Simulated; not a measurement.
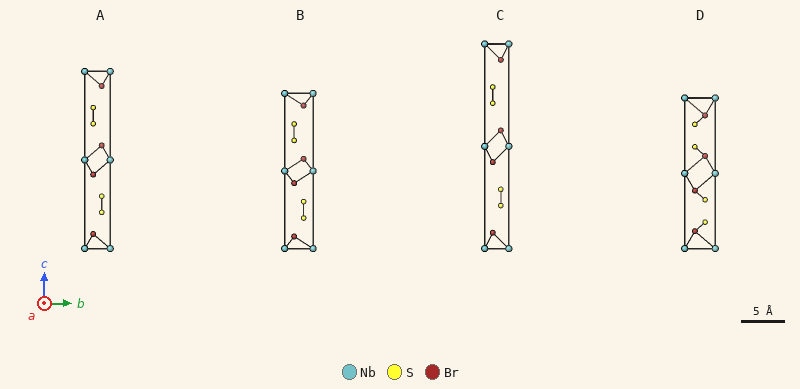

4 geometries from one relaxation of crystalline NbS2Br2 (built on the CaGa2P2-194 type type), in shuffled order. The picture is a ball-and-stick view of the cell of the calculation, seen along the a axis.

These are results of an electronic-structure code, DFT, PBEsol, plane waves, PAW, not measurements. Set-up: plane-wave cutoff 420 eV; k-point mesh 6 × 6 × 2; occupations fermi dirac; smearing width 0.03 eV; no spin polarisation; cell and atoms relaxed; force threshold 0.01 eV/Å; at most 120 steps.

Order the frames from highest to lowest energy.

Answer. D, B, A, C. They are steps 0, 4, 7, 20, at +16.304 eV per cell of the calculation, +4.001 eV per cell of the calculation, +0.999 eV per cell of the calculation relative to the last. The energy falls by 16.304 eV per cell of the calculation in 17 accepted moves (20 points after the start). Largest force component: 3.5 eV/Å at the start, 0.00018 eV/Å at the end. The pressure goes from −5.30 to 0.00 GPa. The line search rejected the trial step at point 10 of the run, counted from 0. At 2 points the geometry stayed and the basis and grid were re-selected for the new cell (energy shift of 0.130 eV per cell of the calculation at most each time). The largest moves relative to the cell, 0.91 Å, are those of Br atoms. By element the largest moves are Br 0.91 Å, S 0.84 Å. Nb stays in place. The drawn cell changes as follows: a = b 4.129 → 3.261 Å (−21.0 %), c 17.631 → 23.956 Å (+35.9 %); the volume changes by −15.2 %. Some distances before and after: Br–S 2.608 → 3.699 Å, Br–Br 4.129 → 3.261 Å, Nb–Nb 4.129 → 3.261 Å, S–S 2.628 → 1.895 Å. New near contacts form: S–S (2.63 → 1.89 Å). Near contacts open: Br–S (2.61 → 3.70 Å). Among the angles between lasting bonds that change: Br–Nb–Br 97.6° → 103.9°, Nb–Br–Nb 82.4° → 76.1°, Br–Nb–Br 82.4° → 76.1°. The space group stays P6_3/mmc (No. 194). Cost: 51 s on 4 threads of Arm Neoverse V2 (shared host), peak memory 0.73 GiB.
